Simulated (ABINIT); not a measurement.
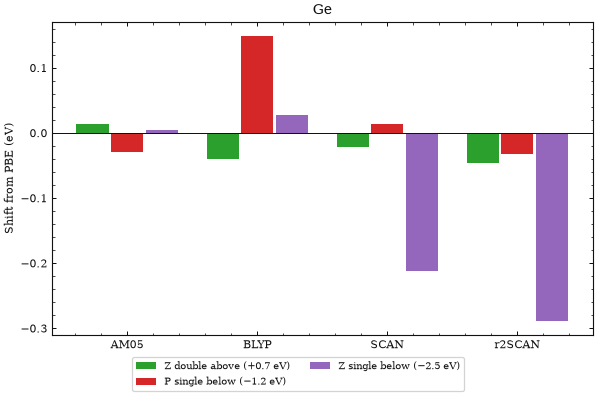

Levels near the Fermi level of Ge, space group I4/mmm (No. 139), 1 atom in the primitive cell (a = 3.217 Å, c = 3.746 Å (tetragonal axes)), a metal, by five methods on one cell, as shifts from PBE. Each level is counted from the Fermi level of its run and named by k point, degeneracy (spin aside) and side; the legend gives its PBE energy. In reduced coordinates of the cell that was run, Z is (0.5, 0.5, −0.5) and P is (0.25, 0.25, 0.25).

> Which method departs most from PBE, and how?

r2SCAN: it moves Z double above by −0.05 eV, P single below by −0.03 eV and Z single below by −0.29 eV.

```csv
method,Z double above (eV),P single below (eV),Z single below (eV)
AM05,0.70,−1.24,−2.49
BLYP,0.64,−1.06,−2.46
PBE,0.68,−1.21,−2.49
SCAN,0.66,−1.20,−2.70
r2SCAN,0.64,−1.24,−2.78
```

Settings. AM05: JTH PAW PBE v2.0, 12×12×12 k mesh, 707 eV cutoff, Fermi-Dirac smearing of 0.05 eV (ABINIT 10.8.3 (patched build)). BLYP: JTH PAW PBE v2.0, 12×12×12 k mesh, 707 eV cutoff, Fermi-Dirac smearing of 0.05 eV (ABINIT). PBE: JTH PAW PBE v2.0, 12×12×12 k mesh, 707 eV cutoff, Fermi-Dirac smearing of 0.05 eV (ABINIT). SCAN: JTH PAW PBE v2.0, 12×12×12 k mesh, 707 eV cutoff, Fermi-Dirac smearing of 0.05 eV (ABINIT 10.8.3 (patched build)). r2SCAN: JTH PAW PBE v2.0, 12×12×12 k mesh, 707 eV cutoff, Fermi-Dirac smearing of 0.05 eV (ABINIT 10.8.3 (patched build)). No run carries moments or holds spin-orbit coupling.

The cell was built by a generator and needn't be a form met in nature. AM05, BLYP, SCAN and r2SCAN: the PAW data sets were made with another functional. The Fermi levels are those of this mesh and smearing.

Wall-clock times: AM05 single point, 45 s; BLYP single point, 47 s; PBE single point, 50 s; r2SCAN single point, 2.3 min; SCAN single point, 2.6 min. They ran on one thread of Arm Neoverse V1. Launch command: `abinit run.abi > log 2>&1`. This isn't a like-for-like benchmark. The hosts were shared with other jobs.
